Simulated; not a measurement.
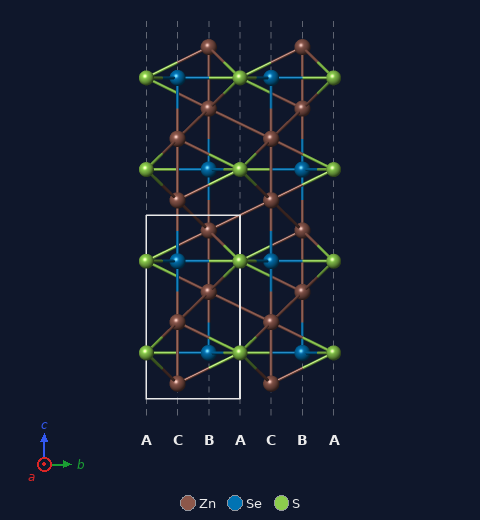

The picture looks along a close-packed row of the hexagonal mesh; c points upwards. The dashed lines mark the three columns A (0, 0), B (1/3, 2/3) and C (2/3, 1/3). The sequence starts with the first layer at or above the cell's origin.

Zn2SeS (space group P6_3/mmc, No. 194). Coordinates: coordinates from a relaxation with the program, DFT PBE, scalar-relativistic, plane waves, PAW; the starting structure was generated, so it need not be a known form of this composition.

Read off the stacking sequence over one period.

Zn(C) – S(A)+Se(B) – Zn(C) – Zn(B) – S(A)+Se(C) – Zn(B) (six layers in 8.00 Å).

Heights of the layers:

| layer | atoms (column) | height (Å) | to next (Å) |
| --- | --- | --- | --- |
| 1 | Zn(C) | 0.66 | 1.34 |
| 2 | S(A)+Se(B) | 2.00 | 1.34 |
| 3 | Zn(C) | 3.34 | 1.32 |
| 4 | Zn(B) | 4.66 | 1.34 |
| 5 | S(A)+Se(C) | 6.00 | 1.34 |
| 6 | Zn(B) | 7.34 | 1.32 |

Time and hardware: the PBE cell relaxation behind this (8 atoms in its input) took 3.4 min of wall time on one thread of Intel Xeon Platinum 8259CL (Skylake/Cascade Lake), with a peak memory of 0.82 GiB. The host was shared, and the program was a development build.
